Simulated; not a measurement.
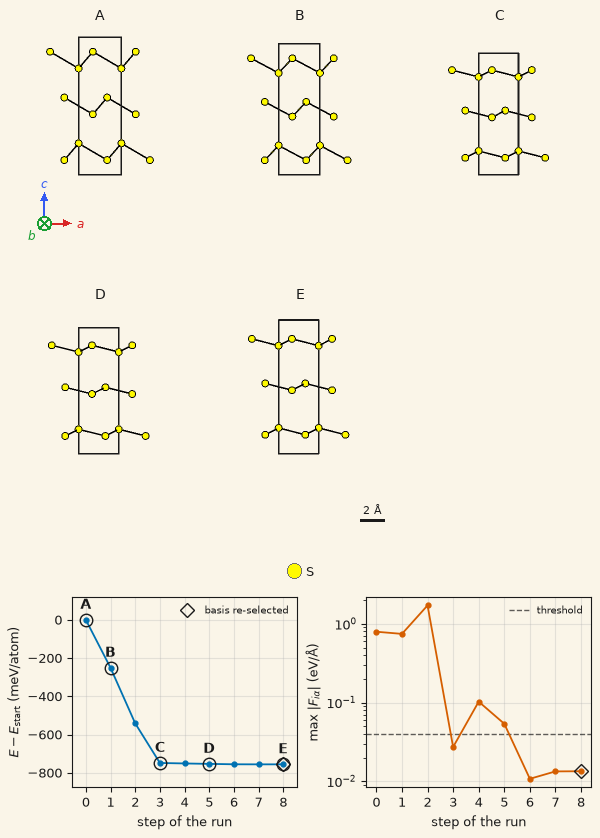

Frames of a relaxation of a crystal of S (built on the grey arsenic (A7)_166 type) (coarse preliminary run), marked on the history of the run. A ball-and-stick model of the conventional cell (3 times the calculation's cell), seen along the b axis. Lengths and directions refer to the drawn axes.

Case: grey arsenic (A7) type (R-3m, No. 166).

Theory: DFT PBE, scalar-relativistic, plane waves, PAW. Settings: plane-wave cutoff 420 eV; k-point mesh 6 × 6 × 6; occupations gaussian; smearing width 0.1 eV; no spin polarisation; cell and atoms relaxed; force threshold 0.04 eV/Å; at most 70 steps.

### Describe the path.

Over 7 accepted moves (8 points after the start) the energy falls by 756 meV per atom. Largest force component: 0.79 eV/Å at the start, 0.013 eV/Å at the end. Pressure: −10.93 GPa at the start and 0.13 GPa at the end. The SCF was repeated once at an unchanged geometry on a basis and grid sized afresh for the cell, which shifted the energy by 0.1 meV per atom at most. The largest moves relative to the cell, 0.40 Å, are those of S atoms. The drawn cell changes as follows: a = b 4.162 → 3.899 Å (−6.3 %), c 11.578 → 11.252 Å (−2.8 %); the volume changes by −14.7 %. Near-neighbour distances that change, for instance: S–S 2.786 → 2.324 Å. The space group stays R-3m (No. 166). The run took roughly 6 core-seconds on a shared host. Energy changes below include the shifts from bases selected anew. From step 0 to 1: S atoms move most (0.05 Å), volume −11.2 %, energy −251 meV per atom. From step 1 to 3: S atoms move most (0.29 Å), volume −13.4 %, energy −498 meV per atom. From step 3 to 5: S atoms move most (0.02 Å), volume +5.2 %, energy −4.8 meV per atom. From step 5 to 8: volume +5.5 %, energy −2.3 meV per atom.

```json
{"step": "0", "E − E(0), meV/atom": "0.00", "largest force component, eV/Å": "0.7935", "pressure, GPa": "-10.93", "volume, Å³/atom": "28.953", "note": ""}
{"step": "1", "E − E(0), meV/atom": "-250.76", "largest force component, eV/Å": "0.7452", "pressure, GPa": "-8.95", "volume, Å³/atom": "25.698", "note": ""}
{"step": "2", "E − E(0), meV/atom": "-541.31", "largest force component, eV/Å": "1.7135", "pressure, GPa": "-3.94", "volume, Å³/atom": "23.054", "note": ""}
{"step": "3", "E − E(0), meV/atom": "-748.46", "largest force component, eV/Å": "0.0272", "pressure, GPa": "1.13", "volume, Å³/atom": "22.245", "note": ""}
{"step": "4", "E − E(0), meV/atom": "-750.95", "largest force component, eV/Å": "0.1026", "pressure, GPa": "-0.17", "volume, Å³/atom": "23.133", "note": ""}
{"step": "5", "E − E(0), meV/atom": "-753.25", "largest force component, eV/Å": "0.0537", "pressure, GPa": "0.08", "volume, Å³/atom": "23.401", "note": ""}
{"step": "6", "E − E(0), meV/atom": "-755.29", "largest force component, eV/Å": "0.0107", "pressure, GPa": "0.13", "volume, Å³/atom": "24.210", "note": ""}
{"step": "7", "E − E(0), meV/atom": "-755.65", "largest force component, eV/Å": "0.0133", "pressure, GPa": "0.13", "volume, Å³/atom": "24.693", "note": ""}
{"step": "8", "E − E(0), meV/atom": "-755.57", "largest force component, eV/Å": "0.0134", "pressure, GPa": "0.13", "volume, Å³/atom": "24.693", "note": "same geometry, new basis"}
```
